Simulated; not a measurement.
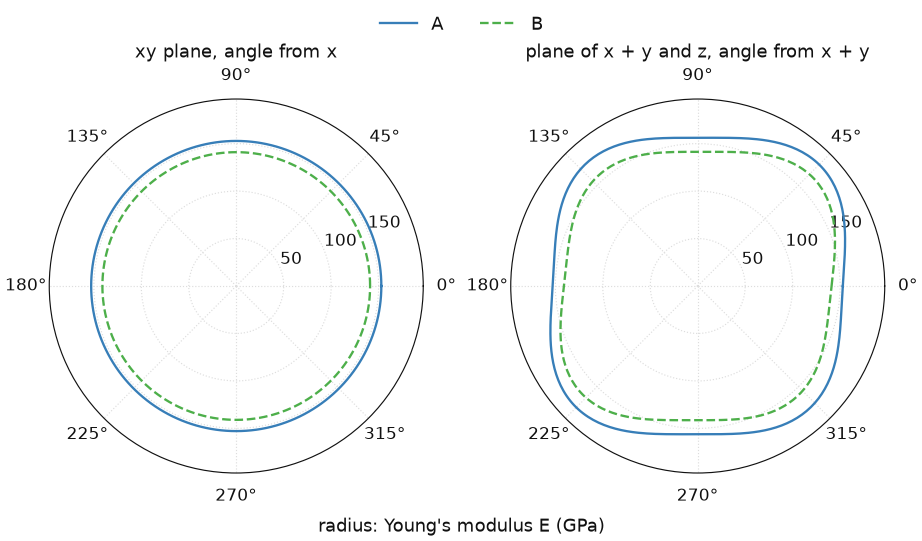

The figure compares two calculations of the directional Young's modulus. The first is for Gd₂SO₂, space group P-3m1 (No. 164) (cell built by us, not taken from a database).

Cell as given: a = 3.878 Å, b = 3.878 Å, c = 6.709 Å, α = 90.00°, β = 90.00°, γ = 120.00°; 5 atoms.

Calculation: plane-wave density functional theory, PAW datasets, Gaussian smearing 0.05 eV: elastic constants from the stress of strained cells with relaxed atoms, Voigt order in the Cartesian frame of the cell vectors, engineering shear strains. Level: PBE, collinear spin. Hubbard U_eff: Gd 6 eV. The state reached is ferromagnetic.

```
     setting     value
     PAW set    soft_2
 wave cutoff    420 eV
      k mesh     6×6×4
symmetry use  detected
```

In the second, the level changes from PBE, Hubbard U_eff: Gd 6 eV to r2SCAN, and the cell is that level's own (17.16 against 17.48 Å³/atom). The second calculation uses wave cutoff 500.0 eV and k mesh 8×8×4.

Which of A and B is the second calculation, and what did the change do?

A. The bulk modulus rises from 112.2 to 121.4 GPa (+8.2 %), the shear modulus rises from 59.8 to 65.6 GPa (+10 %), the least Young's modulus over all directions rises from 139.4 to 152.3 GPa (+9.3 %) and the largest rises from 169.2 to 182.4 GPa (+7.8 %).

For PBE, Hubbard U_eff: Gd 6 eV, limits of the calculation: state of the open shells carried from another run.

Wall times with 5 atoms in the input: PBE+U elastic-constant run, 1.8 min on 4 threads of Arm Neoverse V2; r2SCAN elastic-constant run, 11 min on 4 threads of Arm Neoverse V1. Launch command: `dft run input.yaml --threads 4 --pin off --max-ram 8192MiB --backend cpu --events-out ev --progress --plain --runs-dir out`. This isn't a like-for-like benchmark. The hosts were shared with other jobs. The program was a development build.
